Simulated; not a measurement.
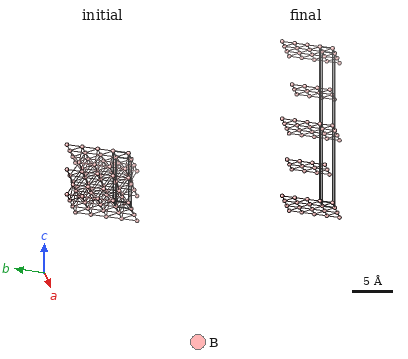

The structure of crystalline B (a generated structure, set up in P6_3/mmc) before (left) and after (right) a relaxation, at one scale.

A ball-and-stick model of the cell of the calculation, repeated 3 × 4 × 1 with one cell outlined, seen from a free direction.

Phase: dhcp.

The calculation used DFT, BLYP, plane waves (420 eV) with PAW, scalar-relativistic. Set-up: plane-wave cutoff 420 eV; k-point mesh 17 × 17 × 5; occupations fermi dirac; smearing width 0.1 eV; no spin polarisation; cell and atoms relaxed; force threshold 0.01 eV/Å; at most 60 steps.

Summarise the run.

Answer. The relaxation stopped without meeting its thresholds, so the last structure isn't shown to be converged. The atoms keep their places relative to the cell (all moves are under 0.005 Å). The drawn cell changes as follows: a = b 2.101 → 1.717 Å (−18.3 %), c 6.861 → 21.312 Å (+210.6 %); the volume changes by +107.6 %. Near-neighbour distances that change, for instance: B–B 2.101 → 5.419 Å, B–B 2.101 → 1.717 Å. The space group stays P6_3/mmc (No. 194). Over 53 accepted moves (59 points after the start) the energy falls by 1144 meV per atom. All forces vanish by symmetry, so only the cell relaxes. Pressure: −12.70 GPa at the start and 0.05 GPa at the end. The line search rejected the trial step at point 29 of the run, counted from 0. The SCF was repeated 5 times at an unchanged geometry on a basis and grid sized afresh for the cell, which shifted the energy by 208 meV per atom at most.

Timing: the BLYP relaxation behind this (4 atoms in its input) lasted 47 s of wall time on 2 threads of Arm Neoverse V2. The host was shared, and the program was a development build.
